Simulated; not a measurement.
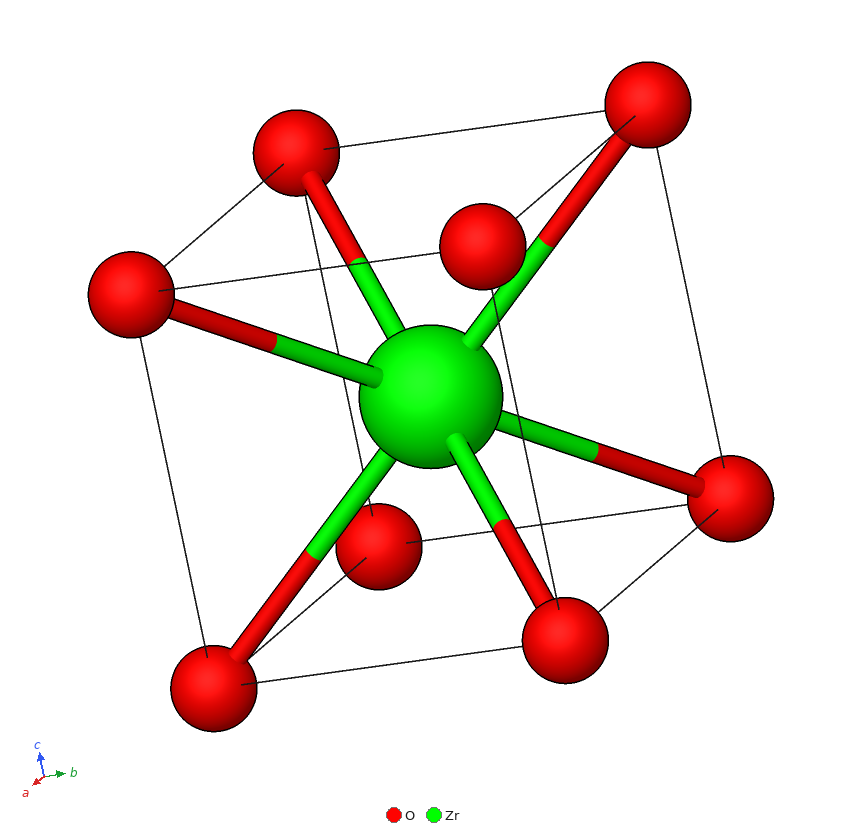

A ball-and-stick rendering, viewed slightly off an axis. The edges of the simulation cell are marked.

```yaml
crystal:
  lattice:
    - [0.00000, 2.39056, 2.39056]
    - [2.39056, 0.00000, 2.39056]
    - [2.39056, 2.39056, 0.00000]
  atoms:
    - { symbol: O, position: [0.00000, 0.00000, 0.00000] }
    - { symbol: Zr, position: [0.50000, 0.50000, 0.50000] }
```

Electronic-structure method: DFT, PAW plane waves, PBE. Parameters: an energy cutoff of 420 eV, k-grid 12×12×12, Fermi-Dirac smearing of 0.1 eV, no spin polarisation. The pressure of the cell is -18 GPa.

### Give the Bader charge of each element.

Zr +1.56 e; O -1.56 e.

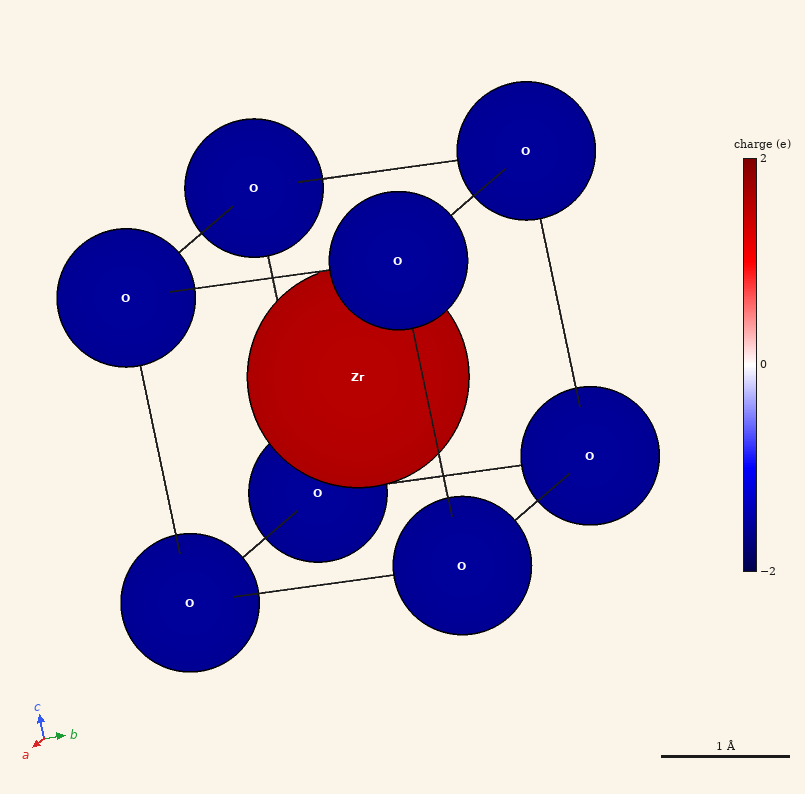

The atoms coloured by those charges.

The model is a generated cell, made by putting these elements into a known structure type (the compound may or may not exist in this form); its atoms and cell weren't optimised. It was run through an electronic-structure code as a DFT input.

At this level of theory the cell isn't at rest (stretched, at -18 GPa), so its distances can differ from those at equilibrium, the more so the softer the solid.

Timing: the run behind this (2 atoms in its input) needed 10 s (wall time) on one thread (processor not recorded). The program was a development build.
